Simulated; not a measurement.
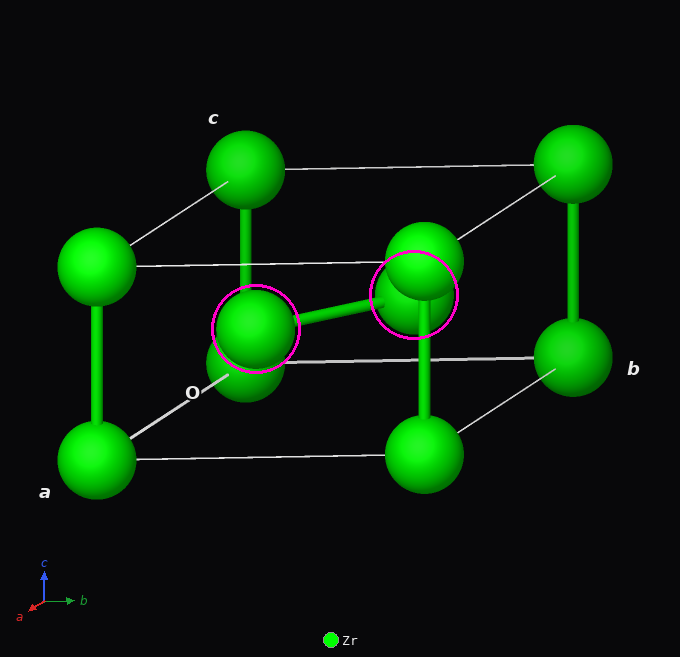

For Zr, coordinates from a relaxation with DFT, PBE, plane waves (420 eV) with PAW, scalar-relativistic; the starting structure was generated, so it need not be a known form of this composition: one unit cell; the ringed atoms, with their copies on corners, edges and faces, form one crystallographic orbit. All values are computed from the atomic coordinates in the standard setting (tolerance 0.002 Å).

a = 5.042 Å, b = 5.042 Å, c = 3.148 Å, α = 90.00°, β = 90.00°, γ = 120.00°; space group P6/mmm (No. 191).

> Which Wyckoff position do the ringed atoms fill?

Zr on 2d, site symmetry -6m2: 24 operations a cell over 12 that keep the site give 2 atoms, with 0 free parameters.

> List their coordinates.

(1/3, 2/3, 1/2); (2/3, 1/3, 1/2).

Timing: a run of the PBE relaxation behind this (3 atoms in its input) took 32 s of wall time on 2 threads of Arm Neoverse V1, with a peak memory of 0.42 GiB. The host was shared, so the time is rough. The program was a development build.
